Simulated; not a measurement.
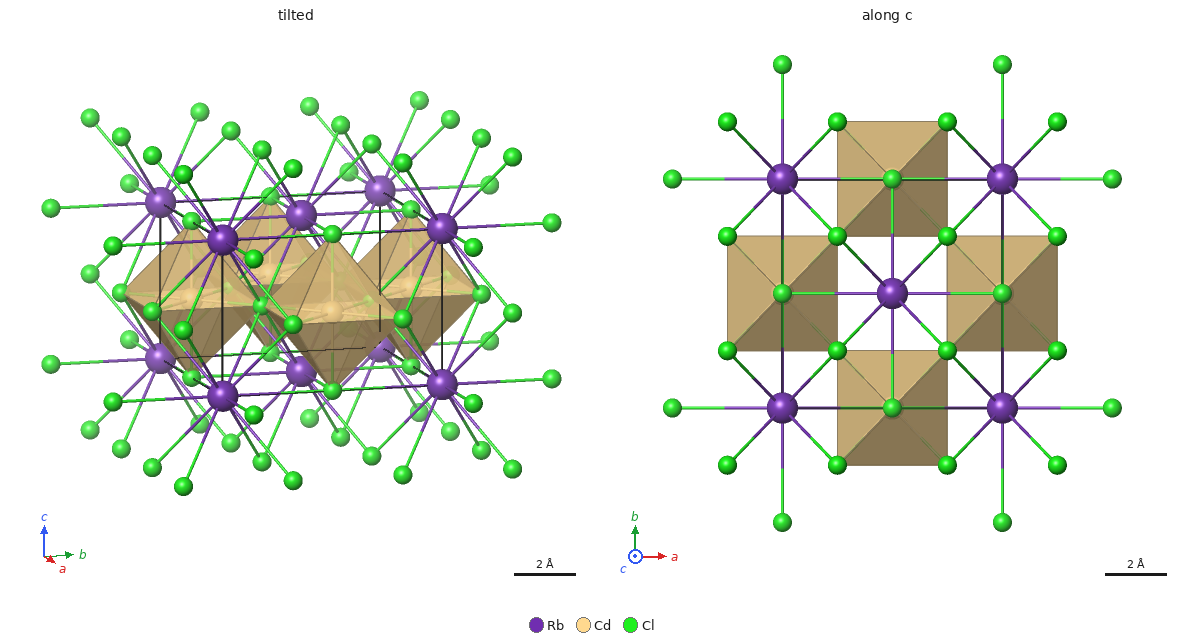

Drawn in the polyhedral manner and seen slightly off an axis and along the c axis. The conventional unit cell is drawn as a box. Some atoms of the next cells are drawn as well.

RbCdCl$_{3}$, space group Cmmm (No. 65), a = 7.224 Å, b = 7.519 Å, c = 5.212 Å, α = 90.00°, β = 90.00°, γ = 90.00°. It goes back to a structure type filled with these elements by a generator (whether the compound takes this form wasn't checked). The cell was then strained or its atoms displaced on purpose. It was run through an electronic-structure code as a DFT input.

This one geometry was computed with an electronic-structure code (DFT, plane waves, PAW) at three levels of theory: PBE, HSE06 and r2SCAN. It was relaxed with r2SCAN and then strained.

> How does the band gap change with the level of theory?

PBE: a gap of 1.81 eV, indirect; r2SCAN: a gap of 2.51 eV, indirect; HSE06: a gap of 3.17 eV, indirect.

> Collect the results in a table.

| level | cutoff (eV) | k-mesh of the run's cell | gap (eV) | pressure (GPa) |
| --- | --- | --- | --- | --- |
| PBE | 420 | 6×6×6 | 1.81 | 1.3 |
| HSE06 | 420 | 4×4×4 | 3.17 | 0.6 |
| r2SCAN | 500 | 6×6×6 | 2.51 | 0.0 |

Gaps are taken on the k-mesh, the band path or extra points of each run.

Wall time of the runs with 5 atoms in the input: PBE single point, 19 s; r2SCAN single point, 35 s; HSE06 single point, 6.1 min. They ran on 4 threads of Intel Xeon at 2.5 GHz (Skylake/Cascade Lake). Each time covers all that its run computed. The hosts were shared, and the program was a development build.
